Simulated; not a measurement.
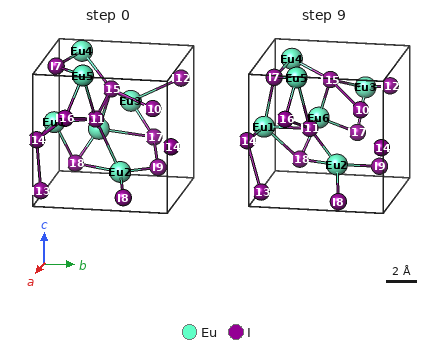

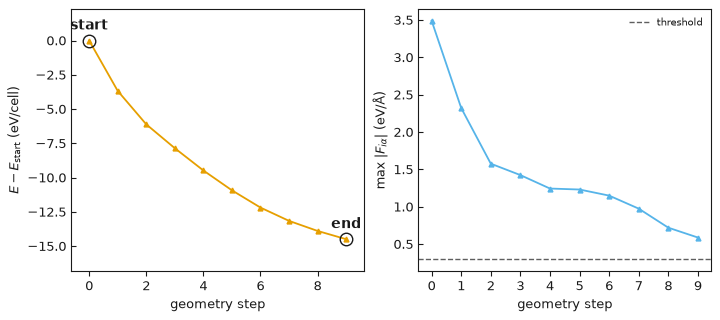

First and last geometry of a relaxation of an amorphous cell of composition EuI2 (coarse preliminary run), with the history of the run. Style: ball-and-stick. Shown: the cell of the calculation, slightly off an axis.

Level of theory: DFT PBEsol, scalar-relativistic, plane waves, PAW. (plane-wave cutoff 420 eV; k-point mesh 1 × 1 × 1; occupations gaussian; smearing width 0.1 eV; collinear spin; atoms relaxed in a fixed cell; force threshold 0.3 eV/Å; at most 10 steps)

### Read the history and describe the run.

The relaxation stopped without meeting its thresholds, so the last structure isn't shown to be converged. It used up its limit of 10 steps. Over 9 geometry steps the energy falls by 14.494 eV per cell of the calculation. The largest force component goes from 3.5 to 0.59 eV/Å. The largest move is that of Eu3, 1.58 Å along [−2 3 2]. Largest moves by element: Eu 1.58 Å, I 1.04 Å. The cell stays as it was. Among the contacts that change: Eu3–I10 5.380 → 3.502 Å, Eu3–I8 4.920 → 3.581 Å, I7–I13 2.934 → 4.253 Å, Eu3–I12 4.449 → 3.133 Å. New near contacts form, among them: Eu1–I7 (4.56 → 3.63 Å), Eu3–I14 (4.59 → 3.39 Å), Eu3–I8 (4.92 → 3.58 Å). Among the angles between lasting bonds that change: I16–Eu3–I17 147.2° → 84.7°, I7–Eu5–I13 55.6° → 90.2°, I13–Eu4–I15 162.8° → 129.5°. Cost: 73 s on 8 threads of Arm Neoverse V1, with other jobs on the host, peak memory 1.3 GiB.

```tsv
step	E − E(0), meV/atom	largest force component, eV/Å
0	0.00	3.4907
1	-204.15	2.3217
2	-339.66	1.5767
3	-436.44	1.4239
4	-526.65	1.2438
5	-607.10	1.2307
6	-677.05	1.1491
7	-730.97	0.9746
8	-771.75	0.7197
9	-805.21	0.5879
```

Limits of the set-up: 4f states are treated without a Hubbard U.
